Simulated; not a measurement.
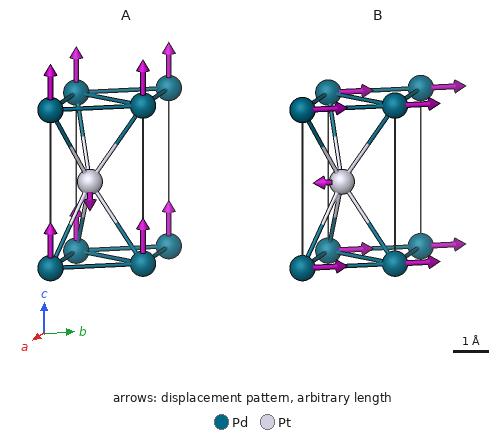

Modes of solid PdPt (a generated structure), space group P-6m2 (No. 187), at the zone centre (one member of each degenerate set). Displacements are drawn as purple arrows; their common scale and sign are arbitrary. A ball-and-stick model of the cell of the calculation, seen slightly off an axis.

All numbers below come from an electronic-structure code, DFT PBE, scalar-relativistic, plane waves, PAW.

The frequencies depend somewhat on the k-mesh and the smearing.

Which are infrared-active and which Raman-active?

A is A₂″, infrared-active by symmetry (189 cm⁻¹). B is E′, infrared- and Raman-active by symmetry (62 cm⁻¹). In a metal the free carriers screen the infrared response.

The PBE phonon run behind this took 4.2 min (wall time) on one thread of Intel Xeon 6975P-C (Granite Rapids), with a peak memory of 1.7 GiB. The host was shared, and the program was a development build.
